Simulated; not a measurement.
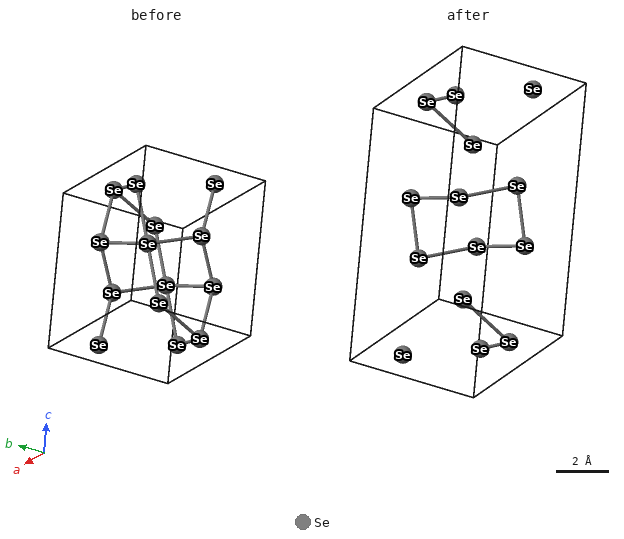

The structure of crystalline Se (a generated structure, set up in C2/c) (coarse preliminary run) before (left) and after (right) a relaxation, at one scale.

The picture is a ball-and-stick view of the conventional cell (2 times the calculation's cell), seen from a free direction. Lengths and directions refer to the drawn axes.

These are results of DFT PBE, scalar-relativistic, plane waves, PAW, not measurements. (plane-wave cutoff 420 eV; k-point mesh 4 × 4 × 4; occupations gaussian; smearing width 0.1 eV; no spin polarisation; cell and atoms relaxed; force threshold 0.04 eV/Å; at most 70 steps)

What changed between the two?

The largest moves relative to the cell, 0.32 Å, are those of Se atoms. Cell: a 5.482 → 5.917 Å (+7.9 %), b 5.693 → 5.895 Å (+3.6 %), c 6.297 → 10.278 Å (+63.2 %), β 99.1° → 103.1°. Volume +79.9 %. Among the contacts that change: Se–Se 2.424 → 4.116 Å, Se–Se 2.869 → 4.416 Å, Se–Se 3.281 → 4.250 Å, Se–Se 2.946 → 3.461 Å. Near contacts open: Se–Se (2.42 → 4.12 Å). Among the angles between lasting bonds that change: Se–Se–Se 102.9° → 89.6°, Se–Se–Se 73.4° → 79.3°, Se–Se–Se 106.6° → 100.7°. The space group stays C2/c (No. 15). After 25 accepted moves (30 points after the start) the energy has fallen by 1641 meV per atom. The largest force component goes from 3.5 to 0.0054 eV/Å. Pressure: 66.63 GPa at the start and 0.03 GPa at the end. The line search rejected the trial steps at points 14, 15 of the run, counted from 0. At 3 points the geometry stayed and the basis and grid were re-selected for the new cell (energy shift of 55.5 meV per atom at most each time).

Cost: the PBE cell relaxation behind this (6 atoms in its input) took 6.1 min (wall time) on one thread of Arm Neoverse V1, with a peak memory of 0.49 GiB. Launch command: `dft run input.yaml --threads 1 --pin off --max-ram 2560MiB --backend cpu --events-out ev --progress --plain --runs-dir out`. The host was shared, and the program was a development build.
